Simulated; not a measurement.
# SnS: geometry relaxation

SnS (2 atoms in the cell), computed with DFT, PBE, all-electron LAPW, scalar-relativistic, no spin polarisation.

It belongs to a series of runs on one base structure; here: zincblende relaxed under pressure, LAPW. Figures and captions count atoms from 1; the log counts them from 0 in places.

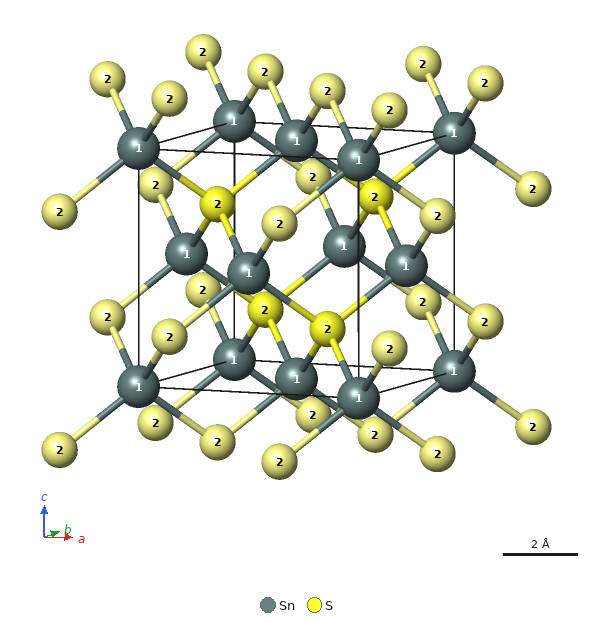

The starting structure (ball-and-stick view of the cell 4 times as large as that of the calculation, set on its symmetry axes, seen slightly off an axis; neighbours outside the cell are drawn fainter; atoms are numbered from 1 in the order of the input).

### The input
```yaml
crystal:
  lattice:
    - [0.0, 3.2613187044, 3.2613187044]
    - [3.2613187044, 0.0, 3.2613187044]
    - [3.2613187044, 3.2613187044, 0.0]
  atoms:
    - { symbol: Sn, position: [0.0, 0.0, 0.0] }
    - { symbol: S, position: [0.25, 0.25, 0.25] }
kpoints:
  mp_grid: { grid: [12, 12, 12] }
scf:
  occupations: { method: fermi_dirac, width: 0.08 }
hamiltonian:
  xc: pbe
  pseudopotentials: { kind: all_electron, lapw: { basis_error: 0.0005 } }
output:
  forces: true
  stress: true
  eigenvalues: true
relax:
  f_tol: 0.005
  max_steps: 12
  cell: { p_target: 0.014, stress_tol: 0.03 }
```

Run as:
```bash
dft run input.yaml --threads 1 --pin off --max-ram 3584MiB --backend cpu --events-out ev --progress --plain --runs-dir out
```

### The program's output
```
The last accepted step is kept in [file] (removed where the run ends without a failure and the disk answers)
LAPW: plane waves up to 7.621 Å⁻¹, error target 5.0e-4 eV per atom; small_component_spin mean_spin; S in spheres of 1.208 Å, 14 of its electrons in bands, Dirac shells []; Sn in spheres of 1.531 Å, 22 of its electrons in bands, Dirac shells [] (how accurate: hamiltonian.pseudopotentials.lapw.basis_error, Limitations)
Engine: dft, x86_64-unknown-linux-gnu
Pseudopotentials: kind: all_electron
Pseudopotential: Sn, LAPW, valence charge 22, lapw/all_electron/scalar/gaussian/Sn, Koelling and Harmon's equation, gaussian nucleus
Pseudopotential: S, LAPW, valence charge 14, lapw/all_electron/scalar/gaussian/S, Koelling and Harmon's equation, gaussian nucleus
Functional definition: PBE
  parameter kappa = 0.804
  parameter beta = 0.06672455060314922
  exchange = pbe_x(kappa = kappa, mu = beta*pi^2/3)
  correlation = pbe_c(beta = beta)
Crystal: 2 atoms, lattice volume = 69.376 Å³
Basis set: ecut = 221.2942835191666 eV, 531 PW (Γ), exchange–correlation at level 2
Bands: 22, of which v1, the nominal top of the filled ones, is band 18 counted from 1 (17 counted from 0)
Symmetry: 24 space group operations
Space group: F-43m (ITA 216), of the structure as read, at distance tolerance 4.1e-5 Å
k-points: 72 of 1728 (time reversal used)
Non-local potential: Sn, projectors of the file, none
Non-local potential: S, projectors of the file, none
Initial density: superposition of atomic densities (chi_scale 0.1, normalization cell, long waves kept (reshape's long-wave potential 0.00 eV rms))
Initial wavefunctions: plane waves of lowest kinetic energy (no species holds an atomic orbital)
Functional: x = pbe(κ = 0.804, μ = 0.2195149727645171), c = pbe(β = 0.06672455060314922)
iter 1 solved again at ethr=5.31e-3 eV; its pass at ethr=1.00e-1 eV (dr2=1.91e0 eV) is discarded
SCF iter   1: F=—  HF=-178953.047578 eV  |F-HF|=—  |Δ(HF+E_count)|=         —  Δρ=3.24e-2  dr2=1.91e0  ethr=5.31e-3  ⟨swp⟩=2.0  Hψ=10573  notcnv=0
preconditioner: auto → none  [insulator: Δε(μ)=0.954 eV  Ē_g=16.826 eV  σ=0.080 eV  W_gap=0.99  n_scr=14 (ndim 8)  ℏωp=19.9 eV  f_vac=0.183  D(μ)=0.00/eV (n_scr^D=0)  ε∞_Penn≈2.4]
SCF iter   2: F=—  HF=-178952.623356 eV  |F-HF|=—  |Δ(HF+E_count)|=   4.24e-1  Δρ=1.70e-2  dr2=3.59e-1  ethr=5.31e-3  ⟨swp⟩=3.0  Hψ=5281  notcnv=0
iter 3 solved again at ethr=9.18e-5 eV; its pass at ethr=9.98e-4 eV (dr2=3.31e-2 eV) is discarded
SCF iter   3: F=—  HF=-178952.465361 eV  |F-HF|=—  |Δ(HF+E_count)|=   1.58e-1  Δρ=4.92e-3  dr2=3.32e-2  ethr=9.18e-5  ⟨swp⟩=2.0  Hψ=8221  notcnv=0
SCF iter   4: F=—  HF=-178952.466400 eV  |F-HF|=—  |Δ(HF+E_count)|=         —  Δρ=1.45e-3  dr2=3.39e-3  ethr=9.18e-5  ⟨swp⟩=2.2  Hψ=4896  notcnv=0
the basis was enlarged: its passes take 90.5 KiB over the memory plan, 1 of 1 planned eigensolver slots
SCF iter   5: F=—  HF=-178952.465097 eV  |F-HF|=—  |Δ(HF+E_count)|=   1.30e-3  Δρ=6.21e-4  dr2=6.53e-4  ethr=9.41e-6  ⟨swp⟩=2.0  Hψ=4672  notcnv=0
SCF iter   6: F=—  HF=-178952.464898 eV  |F-HF|=—  |Δ(HF+E_count)|=   1.99e-4  Δρ=4.54e-5  dr2=3.13e-6  ethr=1.81e-6  ⟨swp⟩=2.0  Hψ=4675  notcnv=0
SCF iter   7: F=—  HF=-178952.464900 eV  |F-HF|=—  |Δ(HF+E_count)|=   1.33e-6  Δρ=1.22e-5  dr2=2.24e-7  ethr=8.71e-9  ⟨swp⟩=3.0  Hψ=4928  notcnv=0
SCF iter   8: F=-178952.464900 eV  HF=-178952.464900 eV  |F-HF|=2.88e-9  |Δ(HF+E_count)|=   1.97e-7  Δρ=1.92e-6  dr2=6.80e-9  ethr=6.22e-10  ⟨swp⟩=3.0  Hψ=5005  notcnv=0
SCF 1 converged in 8 iterations: F = -178952.464900 eV  dr2 = 6.80e-9
relax step   1: F+E_penalty+E_count = -178952.46489983 eV  Δ(F+E_penalty+E_count) = +0.000e0 eV  max|allowed force component| = 1.388e-16 eV/Å  Δτ_max = 0.0000 Å  P = +0.029 GPa  Ω = 69.376 Å³  (8 SCF iters, accepted)
Initial density: handed on by an earlier stage of this run
Initial wavefunctions: those handed on with the density
iter 1 solved again at ethr=1.89e-11 eV; its pass at ethr=1.00e-1 eV (dr2=6.80e-9 eV) is discarded
SCF iter   1: F=—  HF=-178952.464900 eV  |F-HF|=—  |Δ(HF+E_count)|=         —  Δρ=1.92e-6  dr2=6.79e-9  ethr=1.89e-11  ⟨swp⟩=6.3  Hψ=8108  notcnv=0
preconditioner: auto → none  [metal: Δε(μ)=0.168 eV  Ē_g=16.957 eV  σ=0.080 eV  W_gap=0.47  n_scr=14 (ndim 8)  ℏωp=19.9 eV  f_vac=0.261  D(μ)=0.13/eV (n_scr^D=0)]
SCF iter   2: F=-178952.464900 eV  HF=-178952.464900 eV  |F-HF|=1.28e-9  |Δ(HF+E_count)|=   3.50e-8  Δρ=1.19e-6  dr2=1.44e-9  ethr=1.89e-11  ⟨swp⟩=3.0  Hψ=4900  notcnv=0
SCF 2 converged in 2 iterations: F = -178952.464900 eV  dr2 = 1.44e-9
relax step   2: F+E_penalty+E_count = -178952.46489983 eV  Δ(F+E_penalty+E_count) = -2.387e-9 eV  max|allowed force component| = 1.249e-16 eV/Å  Δτ_max = 0.0000 Å  P = +0.029 GPa  Ω = 69.376 Å³  stress off target by 1.46e-2 GPa  SCF on the basis re-selected at this cell (its energy is not comparable with the rows above)  (2 SCF iters)
```

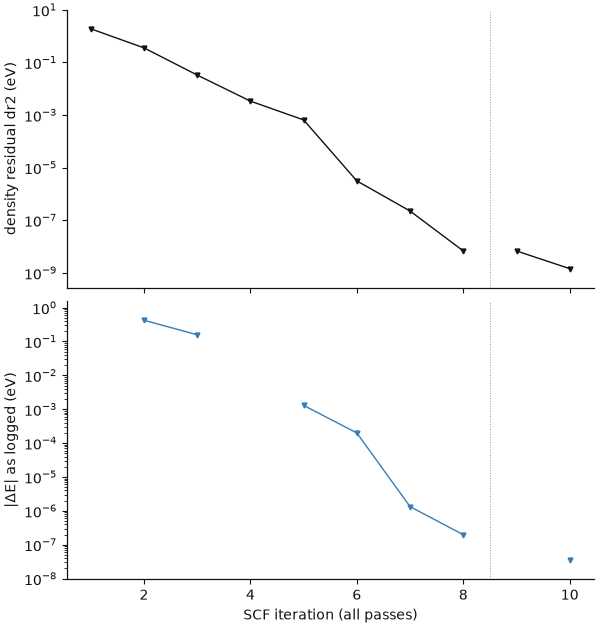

Convergence of the self-consistent field: density residual dr2 and size of the energy change against the SCF iteration. The dotted lines part the SCF passes of the relaxation: geometry steps, rejected trials and re-solves on a re-selected basis. The passes take 8 and 2 iterations.

```
basis re-selected at this cell: Δ(F+E_penalty+E_count) = -2.387e-9 eV, ΔP = +0.000 GPa vs the last step (what re-selecting the basis moved, after the strain that the cell walked since its last selection, with what the two solves' SCF thresholds leave and, on support functions, any second-order correction that the steps lacked; it is no measure of the basis error at this ecutwfc). This SCF's stress stands 1.46e-2 GPa from its target on what of the cell is left free (relax.cell.stress_tol is 3.00e-2 GPa) and its largest allowed force component is 1.25e-16 eV/Å (relax.f_tol is 5.00e-3 eV/Å): within both
SCF converged after 2 iterations
Free energy (F): -178952.464900 eV
Harris-Foulkes:  -178952.464900 eV  (|F-HF|=1.28e-9)
Internal energy: -178952.461283 eV  (E = F + TS)
E sigma→0 (E₀):  -178952.463091 eV
Entropy (-TS):   -0.003617 eV (-1.808 meV/atom)
Fermi energy:    6.388902 eV
--- Per-component energies (eV) ---
  E_band       = -2128.850218
  E_kinetic    = 187694.288625
  E_xc         = -5193.727782
  E_electrostatic = -361453.022126  (all electrons and nuclei)
  E_smearing   = -0.003617  (= −TS)
  E_closure    = 0.000000  (closes the sum)
  E_atoms      = -178944.192787  (free atoms, spherical and without spin; not in F)
  Σ components = -178952.464900   (vs F -178952.464900, Δ=0.00e0)
  Basis errors (estimates in eV, not in F): energy 2.2e-4 per atom: plane waves 2.0e-4 (1.2e-4 summed), levels above the bands 5.9e-37, relativity 2.3e-8, radial functions 1.6e-5, core shells 2.6e-9; eigenvalues (radial functions only) 2.3e-7; not estimated: angular momenta, meshes, grids; target (lapw.basis_error) 5.0e-4; muffin-tin radii S 1.208 Å, Sn 1.531 Å
--- Forces (eV/Å), atoms counted from 1 ---
  atom   1  Sn     0.00000000    -0.00000000     0.00000000
  atom   2  S     -0.00000000    -0.00000000    -0.00000000
  max |Σ_I F_I| component: 4.63e-17 eV/Å
--- Stress (GPa, compression-positive) ---
        0.028592       0.000000      -0.000000
        0.000000       0.028592       0.000000
       -0.000000       0.000000       0.028592
  P = ⅓ Tr σ = 0.0286 GPa (0.286 kbar)
--- Band table (eV; the first three rows and the last of 72) ---
  k-point 0: bands = ["-199.1516", "-143.9303", "-143.9303", "-143.9303", "-123.3985", "-79.1838", "-79.1838", "-79.1838", "-15.4073", "-15.4073", "-15.4073", "-15.3949", "-15.3949", "-6.7328", "1.2825", "3.8730", "3.8730", "3.8730", "8.0766", "8.0766", "8.0766", "11.7195"]
  k-point 1: bands = ["-199.1516", "-143.9303", "-143.9303", "-143.9303", "-123.3985", "-79.1838", "-79.1838", "-79.1838", "-15.4075", "-15.4070", "-15.4070", "-15.3948", "-15.3948", "-6.7016", "1.0911", "3.8348", "3.8348", "3.9865", "8.0306", "8.1457", "8.1457", "12.0147"]
  k-point 2: bands = ["-199.1516", "-143.9303", "-143.9303", "-143.9303", "-123.3985", "-79.1838", "-79.1838", "-79.1838", "-15.4082", "-15.4062", "-15.4062", "-15.3947", "-15.3947", "-6.6134", "0.6404", "3.7362", "3.7362", "4.1879", "8.0399", "8.3198", "8.3198", "12.6622"]
  k-point 71: bands = ["-199.1516", "-143.9303", "-143.9303", "-143.9303", "-123.3985", "-79.1838", "-79.1838", "-79.1838", "-15.4132", "-15.4027", "-15.3987", "-15.3958", "-15.3931", "-5.9863", "-1.0227", "2.4378", "2.5146", "6.2740", "8.2580", "8.3963", "10.5451", "11.6295"]
--- Relaxed structure (1 steps of the walk, 1 accepted, 1 SCFs on fresh bases) ---
  F+E_penalty+E_count = -178952.46489983 eV   max|allowed force component| = 1.249e-16 eV/Å   (the final SCF, on the basis selected at the relaxed cell)
  cell:  # Å, volume = 69.3761 Å³
    - [0.0, 3.2613187044, 3.2613187044]
    - [3.2613187044, 0.0, 3.2613187044]
    - [3.2613187044, 3.2613187044, 0.0]
  atoms:
    - { symbol: Sn, position: [0.0, 0.0, 0.0] }
    - { symbol: S, position: [0.24999999999999997, 0.24999999999999997, 0.24999999999999997] }
```

### Trajectory as extended XYZ (Å, eV, eV/Å), 2 frames, from step=1 to step=2
```
2
Lattice="0.0000 3.2613 3.2613 3.2613 0.0000 3.2613 3.2613 3.2613 0.0000" Properties=species:S:1:pos:R:3:forces:R:3 step=1 energy=-178952.46490 pressure_GPa=0.03
Sn    0.0000    0.0000    0.0000    0.0000   0.0000   0.0000
S     1.6307    1.6307    1.6307    0.0000   0.0000   0.0000
2
Lattice="0.0000 3.2613 3.2613 3.2613 0.0000 3.2613 3.2613 3.2613 0.0000" Properties=species:S:1:pos:R:3:forces:R:3 step=2 energy=-178952.46490 pressure_GPa=0.03
Sn    0.0000    0.0000    0.0000    0.0000   0.0000   0.0000
S     1.6307    1.6307    1.6307    0.0000   0.0000   0.0000
```

### Key numbers

```json
{"quantity": "outcome", "value": "converged"}
{"quantity": "space group (tolerance 0.01 Å)", "value": "F-43m (216)"}
{"quantity": "electrons in bands (core shells apart)", "value": "36"}
{"quantity": "free energy", "value": "−178952.4649 eV"}
{"quantity": "Fermi energy", "value": "6.389 eV"}
{"quantity": "pressure", "value": "0.03 GPa"}
{"quantity": "final volume", "value": "69.38 Å³"}
{"quantity": "largest force (length of the vector) at the end", "value": "under 0.001 eV/Å"}
{"quantity": "final cell", "value": "a = 4.612 Å, b = 4.612 Å, c = 4.612 Å, α = 60.00°, β = 60.00°, γ = 60.00°"}
{"quantity": "hardware", "value": "1 thread of Intel Xeon (Sapphire Rapids), 64 GiB of memory available, shared host"}
{"quantity": "wall time", "value": "30 s"}
{"quantity": "peak memory", "value": "0.42 GiB"}
```
